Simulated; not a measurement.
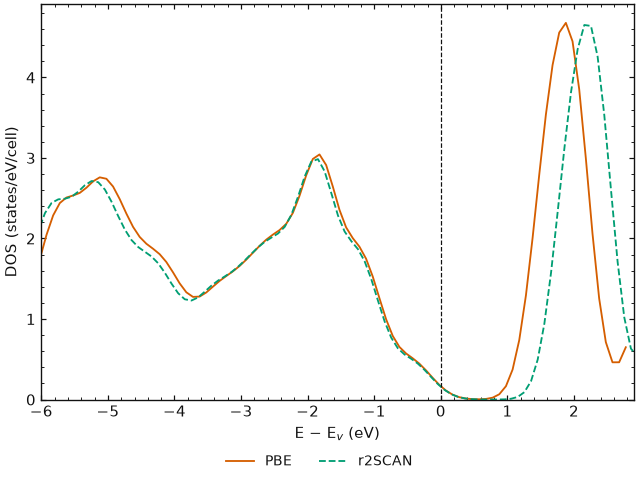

Total densities of states of TiO2 (fluorite type before straining), space group Immm (No. 71), 3 atoms in the primitive cell, relaxed with r2SCAN, then under −4 % shear xy strain (a = 3.39 Å, b = 3.39 Å, c = 3.32 Å, α = 60.66°, β = 60.66°, γ = 61.32°), by two methods on the same cell. The DOS curves are built from the levels of the k mesh with Gaussians 0.55 eV wide, which also blur the band edges; ripples of that width can come from the mesh. Each is counted from its own valence-band top.

How do the methods compare?

Answer. PBE gives a gap of 1.15 eV and r2SCAN gives a gap of 1.51 eV.

Settings. PBE: built-in PAW set, no spin polarisation, no spin-orbit coupling, 10×10×10 k mesh, 420 eV cutoff, Fermi-Dirac smearing of 0.02 eV. r2SCAN: built-in PAW set, no spin polarisation, no spin-orbit coupling, 10×10×10 k mesh, 500 eV cutoff, fixed occupations.

Gaps are the smallest over all k points computed. The cell is at 6 GPa in PBE and 0 GPa in r2SCAN. LDA, GGA and most meta-GGA functionals understate gaps. The cell was built by a generator and needn't be a form met in nature. r2SCAN: the PAW data sets were made with another functional.

Wall times with 3 atoms in the input: PBE single point, 12 s; r2SCAN single point, 24 s. They ran on 2 threads (processor not recorded). Launch command: `dft run input.yaml --threads 2 --pin off --max-ram 2211MiB --backend cpu --events-out ev --progress --plain --runs-dir out`. This isn't a like-for-like benchmark. The program was a development build.
